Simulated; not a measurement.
System: YBiO3.

```xyz
5
Lattice="4.2860 0.0000 0.0000 0.0000 4.2860 0.0000 0.0000 0.0000 4.2860" Properties=species:S:1:pos:R:3 pbc="T T T"
Bi    0.0000    0.0000    0.0000
Y     2.1430    2.1430    2.1430
O     2.1430    2.1430    0.0000
O     2.1430    0.0000    2.1430
O     0.0000    2.1430    2.1430
```

Space group Pm-3m; started from the cubic perovskite prototype, which need not be the ambient phase.

All numbers below come from DFT, r2SCAN+rVV10, plane waves, PAW.

Predict the valence pseudo-density and electron localisation function between the atoms.

Y–O (2.14 Å): ρ is about 0.59 e/Å³ halfway; the ELF peaks at about 0.85 in the valence shell of O, 0.6 Å from its nucleus, and drops to about 0.15 between the two atoms (a closed-shell, largely ionic contact).
Y–Bi (3.71 Å): ρ is about 0.06 e/Å³ halfway; the ELF is about 0.05 at the midpoint: no localised pair shows between them.

Does the calculation make it a metal, or give it a gap?

It is gapped, with a Kohn–Sham gap of 0.28 eV at the computed k-points, an upper bound to the gap of this method.

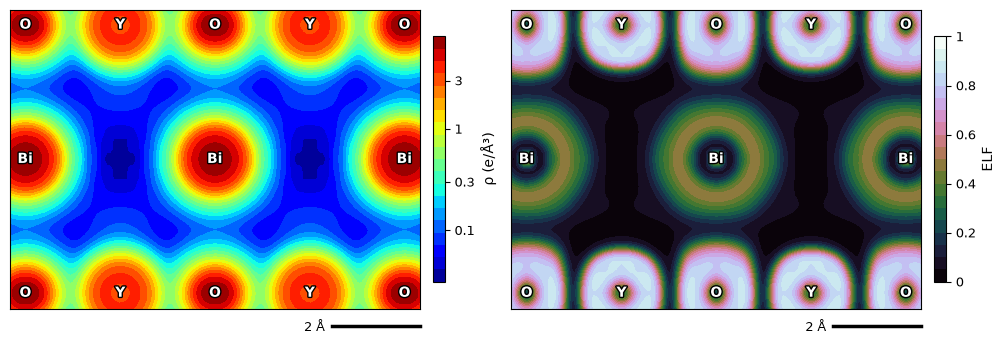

Computed valence pseudo-density and electron localisation function on the (101) plane of the conventional cell, in this order. 

The density is the valence pseudo-density of a PAW calculation; it isn't the true density close to the nuclei.

Run time: the r2SCAN+rVV10 relaxation behind this (5 atoms in its input) took 37 s of wall time on 2 threads of AMD EPYC 7571, with a peak memory of 0.7 GiB. Launch command: `dft run input.yaml --threads 2 --pin off --max-ram 2211MiB --backend cpu --events-out ev --progress --plain --runs-dir out`. The host was shared, so the time is rough. The program was a development build.
